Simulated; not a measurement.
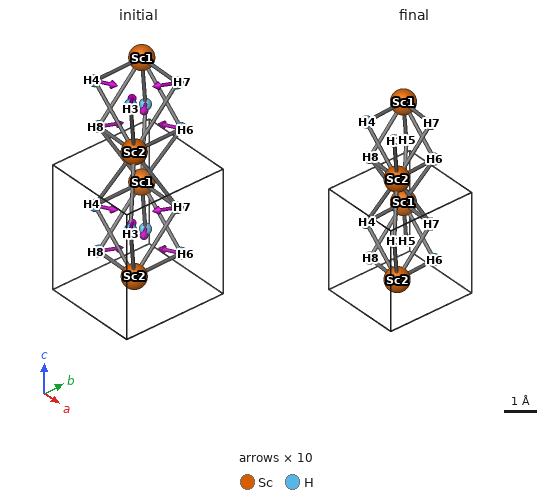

The structure of crystalline ScH3 (a generated structure, set up in P6_3/mmc) (coarse preliminary run) before (left) and after (right) a relaxation, at one scale. The purple arrows give the displacements (the part carried along by the change of the cell is left out), 10 times their true length.

A ball-and-stick model of the cell of the calculation, repeated 1 × 1 × 2 with one cell outlined, seen from a free direction.

Level of theory: DFT PBE, scalar-relativistic, plane waves, PAW. (plane-wave cutoff 420 eV; k-point mesh 6 × 6 × 4; occupations gaussian; smearing width 0.1 eV; no spin polarisation; cell and atoms relaxed; force threshold 0.04 eV/Å; at most 70 steps)

Question: Describe what moved and what it gained.

Answer: The energy falls by 4.996 eV per cell of the calculation in 7 accepted moves (8 points after the start). Largest force component: 0.75 eV/Å at the start, 0.0036 eV/Å at the end. Pressure: −20.43 GPa at the start and −0.10 GPa at the end. The SCF was repeated once at an unchanged geometry on a basis and grid sized afresh for the cell, which shifted the energy by 11.8 meV per cell of the calculation at most. The largest moves relative to the cell, 0.091 Å, are those of H3, H4, H5, H6, H7 and H8. H3 goes along [−1 1 0]. Sc stays in place. The volume changes by −43.3 %, with a = b 5.422 → 4.547 Å (−16.1 %), c 4.187 → 3.378 Å (−19.3 %). Near-neighbour distances that change, for instance: Sc1–Sc1 4.187 → 3.378 Å, Sc1–Sc2 3.766 → 3.122 Å, Sc1–H5 2.589 → 2.064 Å, Sc1–H3 2.711 → 2.277 Å. The space group stays P6_3/mmc (No. 194).

Limits of the set-up: the k-point mesh may be coarse for a cell with partly filled bands.

The PBE cell relaxation behind this (8 atoms in its input) took 21 s on one thread of Arm Neoverse V2, with a peak memory of 0.37 GiB. Command: `dft run input.yaml --threads 1 --pin off --max-ram 2048MiB --backend cpu --events-out ev --progress --plain --runs-dir out`. The host was shared with other jobs. The program was a development build.
